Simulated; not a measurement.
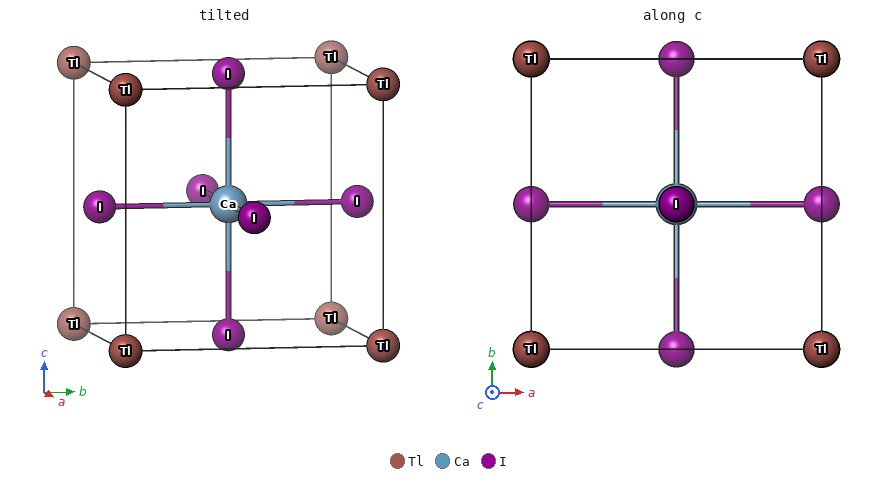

View slightly off an axis and along the c axis, drawn as a ball-and-stick model. The parallelepiped is the conventional unit cell.

CaTlI3, cubic perovskite, space group Pm-3m (No. 221), a = 6.095 Å, b = 6.095 Å, c = 6.095 Å, α = 90.00°, β = 90.00°, γ = 90.00°. Its origin is a structure type filled with these elements by a generator (whether the compound takes this form wasn't checked). Earlier steps of the study may have refined or changed the cell and positions. A calculation with the program used it as input.

This one geometry was computed with an electronic-structure code (DFT, plane waves, PAW) at three levels of theory: r2SCAN, PBE and HSE06. It was relaxed beforehand with r2SCAN.

How does the band gap change with the level of theory?

Answer. PBE: a gap of 2.54 eV, indirect; r2SCAN: a gap of 2.94 eV, indirect; HSE06: a gap of 3.42 eV, indirect.

Collect the results in a table.

Answer.
| level | cutoff (eV) | k-mesh of the run's cell | gap (eV) | pressure (GPa) |
| --- | --- | --- | --- | --- |
| r2SCAN | 500 | 4×4×4 | 2.94 | 0.0 |
| PBE | 420 | 4×4×4 | 2.54 | 0.4 |
| HSE06 | 420 | 2×2×2 | 3.42 | 0.4 |

Gaps are taken on the k-mesh, the band path or extra points of each run.

Wall-clock times with 5 atoms in the input: PBE single point, 1.7 s; r2SCAN single point, 3.9 s; HSE06 single point, 26 s. They ran on 2 threads (processor not recorded). Each time covers all that its run computed. The program was a development build.
